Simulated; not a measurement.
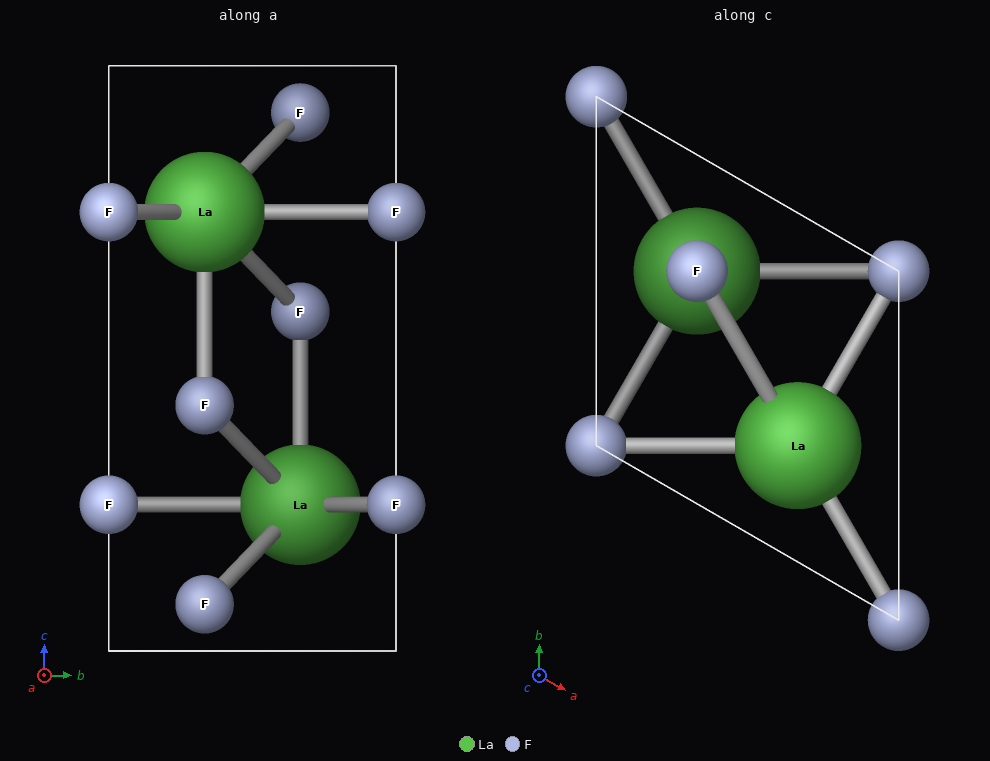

Ball-and-stick representation of a periodic structure, projected along the a axis and along the c axis. The box is the conventional unit cell; atoms on or close to its faces, edges and corners are drawn wherever they repeat.

LaF3, space group P6_3/mmc (No. 194), a = 4.17 Å, b = 4.17 Å, c = 7.35 Å, α = 90.00°, β = 90.00°, γ = 120.00°.

All computed values are from DFT r2SCAN, scalar-relativistic, plane waves, PAW. Settings: a 500 eV plane-wave basis, 6×6×4 k-mesh, Gaussian smearing of 0.05 eV, no spin polarisation.

Classify it as metallic or gapped, with the value.

An insulator at this level, with a gap of 6.73 eV on the k-mesh (the true edges may lie between mesh points, so the gap can be somewhat smaller).

The structure comes from a structure type known for this compound. It was relaxed at fixed volume with DFT r2SCAN, scalar-relativistic, plane waves, PAW.

The r2SCAN fixed-volume relaxation behind this (8 atoms in its input) took 9.7 s of wall time on 4 threads of Intel Xeon 6975P-C (Granite Rapids), with a peak memory of 0.76 GiB. The host was shared, so the time is rough. The program was a development build.
